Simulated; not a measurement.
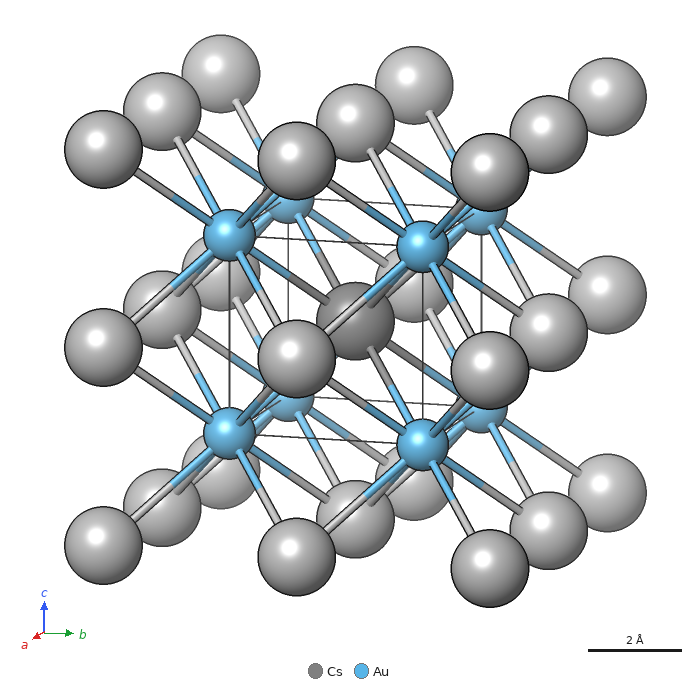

We look at a ball-and-stick model of the crystal slightly off an axis. The edges of the conventional unit cell are marked. Every bond is drawn to its end, so some atoms lie outside the box, in fainter colours.

CsAu, caesium chloride (CsCl, B2) type, space group Pm-3m (No. 221), a = 4.373 Å, b = 4.373 Å, c = 4.373 Å, α = 90.00°, β = 90.00°, γ = 90.00°. The cell started as a structure based on an entry of the Crystallography Open Database. Earlier steps of the study may have refined or changed the cell and positions. A calculation with the program used it as input.

This one geometry was computed with an electronic-structure code (DFT, plane waves, PAW) at three levels of theory: PBE with spin-orbit coupling, PBE and r2SCAN.

**How does the band gap change with the level of theory?**

PBE with spin-orbit coupling: a gap of 1.06 eV, indirect; PBE: a gap of 1.08 eV, indirect; r2SCAN: a gap of 1.41 eV, indirect.

**Collect the results in a table.**

| level | cutoff (eV) | k-mesh of the run's cell | gap (eV) | pressure (GPa) |
| --- | --- | --- | --- | --- |
| PBE with spin-orbit coupling | 420 | 6×6×6 | 1.06 | -0.1 |
| PBE | 420 | 6×6×6 | 1.08 | 0.0 |
| r2SCAN | 500 | 6×6×6 | 1.41 | -0.8 |

Gaps are taken on the k-mesh, the band path or extra points of each run.

Wall time of the runs with 2 atoms in the input: PBE single point, 7.8 s; PBE single point with spin-orbit coupling, 10 s; r2SCAN single point, 10 s. They ran on one thread of AMD EPYC 9R45 (Zen 5). This isn't a like-for-like benchmark. The hosts were shared, so the times are rough. The program was a development build.
